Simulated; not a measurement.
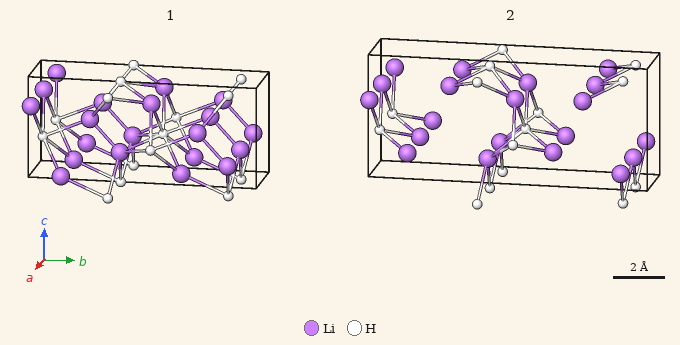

Two geometries of solid Li₂H (a generated structure, set up in Cmc2_1) (coarse preliminary run), drawn at one scale. One is the start of a relaxation, the other its converged end. A ball-and-stick model of the conventional cell (2 times the calculation's cell), repeated 2 × 1 × 1 with one cell outlined, seen slightly off an axis. Lengths and directions refer to the drawn axes.

Theory: DFT PBE, scalar-relativistic, plane waves, PAW. Settings: plane-wave cutoff 420 eV; k-point mesh 6 × 6 × 4; occupations gaussian; smearing width 0.1 eV; no spin polarisation; cell and atoms relaxed; force threshold 0.04 eV/Å; at most 70 steps.

### Which of the two is the end point?

Structure 2 is the relaxed one. The largest moves relative to the cell, 0.78 Å, are those of Li atoms. By element the largest moves are Li 0.78 Å, H 0.39 Å. Cell: a 2.598 → 2.552 Å (−1.8 %), b 9.194 → 11.244 Å (+22.3 %), c 4.101 → 4.985 Å (+21.6 %). Volume +46.0 %. Near-neighbour distances that change, for instance: Li–Li 1.769 → 3.273 Å, H–Li 2.060 → 3.424 Å, Li–Li 2.412 → 2.729 Å, H–Li 2.049 → 1.949 Å. Near contacts open: Li–Li (1.77 → 3.27 Å). The space group stays Cmc2_1 (No. 36). The energy falls by 570 meV per atom in 8 accepted moves (10 points after the start). Largest force component: 2.2 eV/Å at the start, 0.0079 eV/Å at the end. Pressure: 16.14 GPa at the start and −0.07 GPa at the end. At 2 points the geometry stayed and the basis and grid were re-selected for the new cell (energy shift of 5.8 meV per atom at most each time).

Limits of the set-up: the k-point mesh may be coarse for a cell with partly filled bands.

Run time: the PBE cell relaxation behind this (6 atoms in its input) took 16 s of wall time on one thread of Intel Xeon 6975P-C (Granite Rapids), with a peak memory of 0.4 GiB. The command was `dft run input.yaml --threads 1 --pin off --max-ram 2048MiB --backend cpu --events-out ev --progress --plain --runs-dir out`. The host was shared, and the program was a development build.
